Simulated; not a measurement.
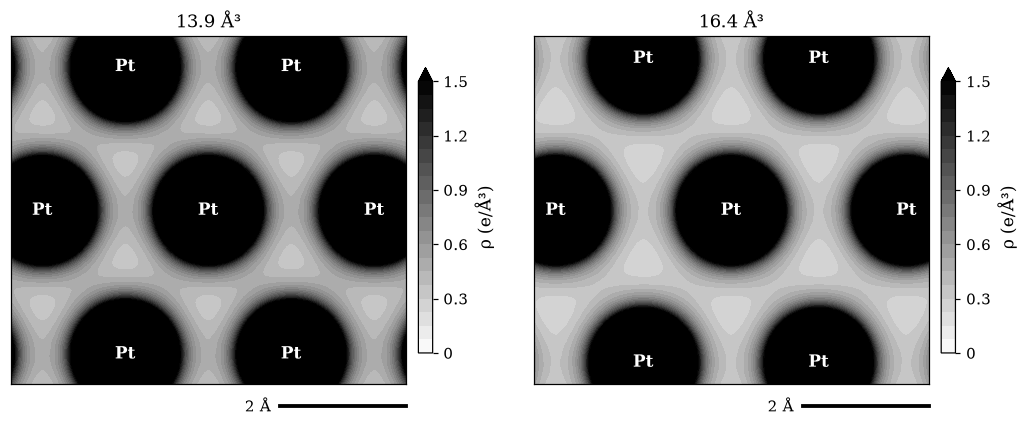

Pt. The valence pseudo-density of cells scaled evenly to different volumes (given per atom above each panel), on the (001) plane of each (indices in the axes of the cell below), at one length scale and on one colour scale.

A generated structure, not necessarily the stable one; the program warned that a starting moment wasn't kept; spin-polarised, but the moments vanished.

These are results of DFT, PBE, plane waves (420 eV) with PAW, scalar-relativistic, not measurements.

The largest cell:

```
Pt
1.0
     2.79611    0.00000    0.00000
    -1.39806    2.42151    0.00000
     0.00000    0.00000    4.83941
Pt
2
Direct
  0.33333 0.66667 0.25000
  0.66667 0.33333 0.75000
```

| volume (Å³/atom) | Pt–Pt contact in the plane (Å) | ρ at its midpoint (e/Å³) | 
| --- | --- | --- |
| 13.86 | 2.645 | 0.482 | 
| 15.75 | 2.760 | ? | 
| 16.38 | 2.796 | 0.360 | 

Estimate the missing row, and compare with the calculation.

Answer. Over the known rows ln ρ falls by 1.93 per Å of Pt–Pt distance (the line through the two), which gives 0.386 e/Å³ at 2.760 Å; the calculation gives 0.386 e/Å³.

Run times: 3 timed runs behind this (inputs of 2 atoms) took 9.9 to 14 s of wall time each, on 2 threads of Arm Neoverse V1. Launch command: `dft run input.yaml --threads 2 --pin off --max-ram 6144MiB --backend cpu --events-out ev --progress --plain --runs-dir out`. The hosts were shared, so the times are rough. The program was a development build.
